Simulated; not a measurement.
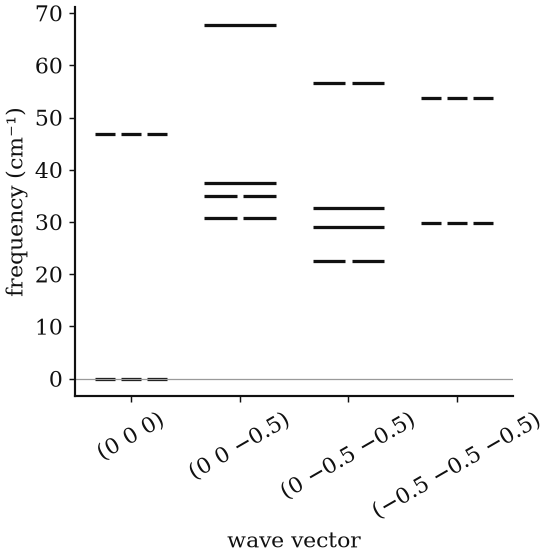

The figure shows the phonon frequencies at several wave vectors (in fractions of the reciprocal vectors of the given cell). Imaginary frequencies are drawn as negative.

Computed with an electronic-structure code: harmonic phonon frequencies at the irreducible points of a q mesh with atoms at rest in the given cell, q in fractions of the reciprocal cell vectors, no long-range term at q = 0, imaginary frequencies are negative, the first points where there are many; plane waves with PAW datasets. Level: PBE, no spin polarisation.

### For which of these solids was it computed?
A. CsAu, Pm-3m (No. 221), 41.8 Å³/atom
B. Li₂S, Fm-3m (No. 225), 15.5 Å³/atom
C. CdF₂, Fm-3m (No. 225), 13.7 Å³/atom
D. NaCl, F-43m (No. 216), 30.6 Å³/atom

A, CsAu: modes from 0.0 to 67.7 cm⁻¹. The others give: CdF₂, modes from 0.0 to 378.3 cm⁻¹; NaCl, modes from 0.0 to 232.0 cm⁻¹; Li₂S, modes from 0.0 to 497.7 cm⁻¹.

For CsAu, limits of the calculation: response not fully shown to be converged on the k mesh.

Timing: 4 timed runs behind this (PBE phonon) needed 41 s to 4.6 min of wall time each, on one thread of various AMD EPYC, Arm Neoverse and Intel Xeon processors. The hosts were shared, and the program was a development build.
